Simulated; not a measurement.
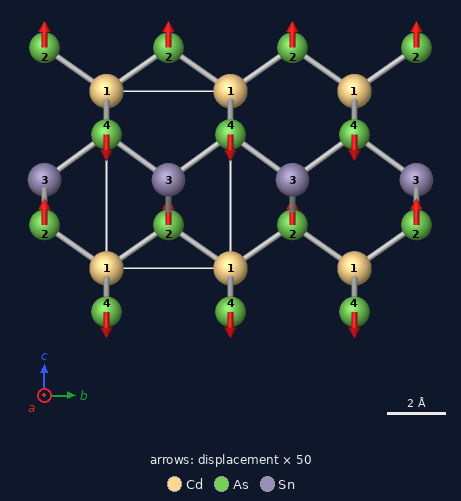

This is a relaxation of crystalline CdSnAs2 (a generated structure, set up in P-4m2). The starting structure is drawn; red arrows show the displacements (the part carried along by the change of the cell is left out), magnified 50 times.

The picture is a ball-and-stick view of the cell of the calculation, repeated 1 × 2 × 1 with one cell outlined, seen along the a axis.

Method: DFT, r2SCAN+rVV10, plane waves, PAW. Settings: plane-wave cutoff 500 eV; k-point mesh 6 × 6 × 4; occupations fermi dirac; smearing width 0.03 eV; no spin polarisation; cell and atoms relaxed; force threshold 0.01 eV/Å; at most 120 steps.

Question: What did the optimiser do to the structure, and how much energy did it gain?

Answer: The largest moves relative to the cell, 0.018 Å, are those of As2 and As4. As2 goes along +c. Cd and Sn stay in place. Cell: a = b 4.276 → 4.261 Å (−0.4 %), c 6.114 → 6.161 Å (+0.8 %). Volume +0.1 %. Near-neighbour distances that change, for instance: Cd1–As2 2.611 → 2.622 Å, As2–Sn3 2.646 → 2.636 Å. The space group stays P-4m2 (No. 115). The energy falls by 0.9 meV per atom in 3 accepted moves (4 points after the start). The largest force component goes from 0.16 to 0.0014 eV/Å. The pressure goes from 0.01 to 0.00 GPa. At 1 point the geometry stayed and the basis and grid were re-selected for the new cell (energy shift of less than 0.05 meV per atom at most each time). Cost: 51 s on 2 threads of AMD EPYC 7R13 Processor (Zen 3) (shared host), peak memory 0.85 GiB.
